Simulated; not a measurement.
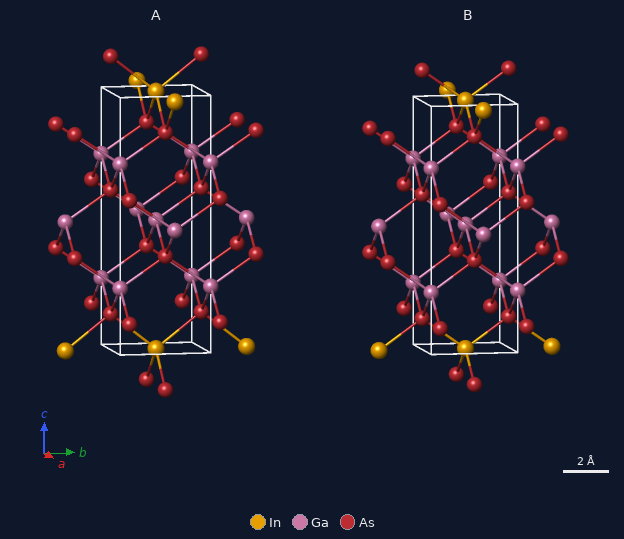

Two geometries of solid InGa3As4 (a generated structure, set up in P-4m2) (coarse preliminary run), drawn at one scale. One is the start of a relaxation, the other its converged end. A ball-and-stick model of the cell of the calculation, seen slightly off an axis.

All numbers below come from DFT PBE, scalar-relativistic, plane waves, PAW. Set-up: plane-wave cutoff 420 eV; k-point mesh 4 × 4 × 2; occupations gaussian; smearing width 0.1 eV; no spin polarisation; cell and atoms relaxed; force threshold 0.04 eV/Å; at most 70 steps.

Q: Which geometry has the lower energy?

A: Structure A is the relaxed one. The largest moves relative to the cell, 0.17 Å, are those of As atoms. Largest moves by element: As 0.17 Å, Ga 0.10 Å. In stays in place. Cell: a = b 3.967 → 4.159 Å (+4.8 %), c 11.222 → 11.642 Å (+3.7 %). Volume +14.0 %. Among the contacts that change: As–In 2.430 → 2.640 Å, As–Ga 2.430 → 2.509 Å. Bond angles that change, for instance: As–In–As 109.5° → 103.9°, In–As–In 109.5° → 103.9°, Ga–As–Ga 109.5° → 112.7°. The space group stays P-4m2 (No. 115). The energy falls by 1.057 eV per cell of the calculation in 2 accepted moves (3 points after the start). The largest force component goes from 2.1 to 0.033 eV/Å. Pressure: 10.97 GPa at the start and 0.17 GPa at the end. The SCF was repeated once at an unchanged geometry on a basis and grid sized afresh for the cell, which shifted the energy by 6.2 meV per cell of the calculation at most. Cost: 2.1 min on 1 thread of Intel(R) Xeon(R) Processor @ 2.50GHz (Skylake/Cascade Lake) (shared host), peak memory 0.52 GiB.

Limits of the set-up: the k-point mesh may be coarse for a cell with partly filled bands.
